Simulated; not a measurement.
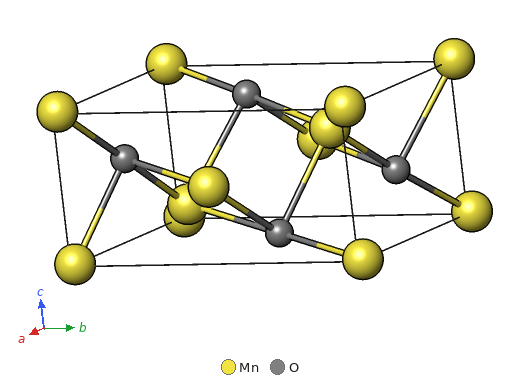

Drawn in the ball-and-stick manner and seen slightly off an axis. The edges of the simulation cell are marked.

```xyz
8
Lattice="-2.2151 4.3966 2.2181 2.1999 -2.1786 4.3815 2.1898 2.1822 0.0068" Properties=species:S:1:pos:R:3 pbc="T T T"
Mn    0.0664    0.0243    0.1042
Mn    0.0245    4.3532    4.4313
Mn    2.1605    2.0924    4.3857
Mn   -0.0621    2.2659    2.1771
O     2.2294    2.1538    2.1981
O     2.1744    0.0177    4.3732
O    -0.0028    4.3813    2.2550
O     0.0142    2.1471    4.4429
```

Method used: DFT, PAW plane waves, r2SCAN. It ran with wavefunction cutoff 500 eV, a 4×4×6 k-point grid, Fermi-Dirac smearing of 0.1 eV, collinear spins.

Question: Where do the moments sit, and how are they aligned?

Answer: In the lowest state found: antiferromagnetic (within this cell). Site moments: 2 Mn +4.1 μB and 2 Mn −4.0 to −4.1 μB. The net spin moment of the whole cell is 0.0 μB.

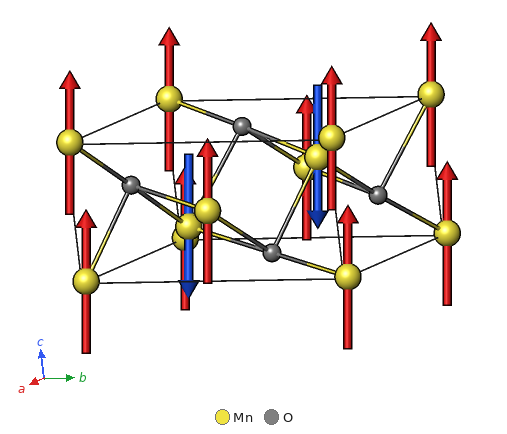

Arrows are the site magnetic moments above 0.25 μB (those induced on non-metal atoms are left out); longer means larger, and red and blue are up and down (without spin-orbit coupling the axis itself is arbitrary).

The structure is a known structure type with the cell strained and the atoms shaken on purpose; no relaxation was done. It was run through an electronic-structure code as a DFT input.

At this level of theory the cell isn't at rest (force components up to 0.8 eV/Å), so its distances can differ from those at equilibrium, the more so the softer the solid, and its magnetic state may change on relaxation.

Timing: the run behind this (8 atoms in its input) took 2.7 min on one thread (processor not recorded). The program was a development build.
